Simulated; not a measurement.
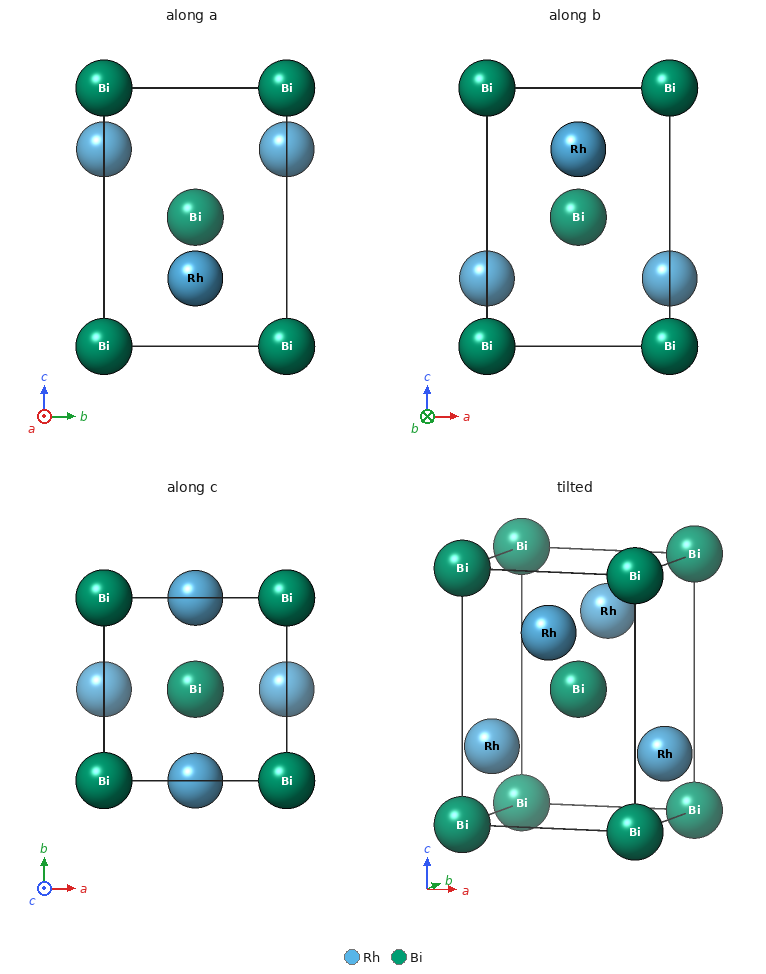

An orthographic spheres-only view of the structure, along the a axis, along the b axis, along the c axis and slightly off an axis. Atoms at the boundary of the conventional unit cell (the box) are drawn once for each face, edge or corner they touch.

Lattice parameters: a = 4.318 Å, b = 4.318 Å, c = 6.106 Å, α = 90.00°, β = 90.00°, γ = 90.00°. Put a along x and b in the xy plane.

Q: Express the structure as a POSCAR file, with free fractional coordinates to two decimals.

A:
```
Rh Bi
1.0
     4.318    0.000    0.000
     0.000    4.318    0.000
     0.000    0.000    6.106
Rh Bi
2 2
Direct
  0.00 0.50 0.26
  0.50 0.00 0.76
  0.50 0.50 0.50
  0.00 0.00 0.00
```

Starting structure: a structure type filled with these elements by a generator (whether the compound takes this form wasn't checked). The cell was then strained or its atoms displaced on purpose. It went into a calculation with the program.

At this level of theory the cell isn't at rest (force components up to 0.7 eV/Å), so its distances can differ from those at equilibrium, the more so the softer the solid.

The run behind this (2 atoms in its input) took 7.2 s of wall time on one thread of Intel Xeon 6975P-C (Granite Rapids), with a peak memory of 0.55 GiB. Launch command: `dft run input.yaml --threads 1 --pin off --max-ram 2048MiB --backend cpu --events-out ev --progress --plain --runs-dir out`. The host was shared with other jobs. The program was a development build.
